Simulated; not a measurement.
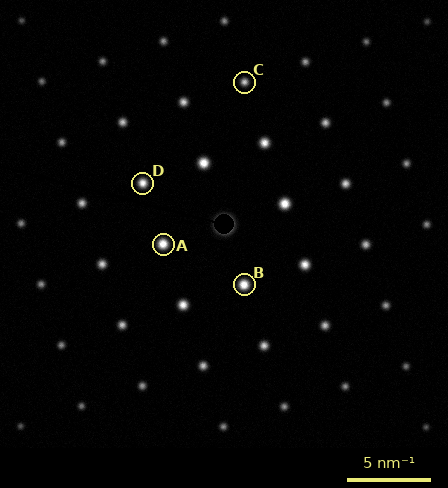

Simulated selected-area electron diffraction pattern (200 kV, kinematic approximation, thin crystal, B = 0.5 Å² for all atoms). The zone axis points towards the electron source and the pattern is seen from the source side.

Crystal: Pd, space group Pm-3m (No. 221), a = 2.588 Å. Structure: the input geometry of an electronic-structure calculation (not necessarily at equilibrium); the starting structure was generated, so it need not be a known form of this composition.

Spot A is indexed -1 0 0 and spot B 0 -1 0.

Index the other marked spots.

C = −A − 2B = 1 2 0 (d = 1.157 Å). D = A − B = -1 1 0 (d = 1.830 Å).

Give [uvw].

The cross product of A and B is parallel to [001]; every spot obeys hu + kv + lw = 0.

Timing: the calculation behind this (2 atoms in its input) needed 20 s of wall time on 2 threads of Intel Xeon Platinum 8488C (Sapphire Rapids). The host was shared with other jobs. The program was a development build.
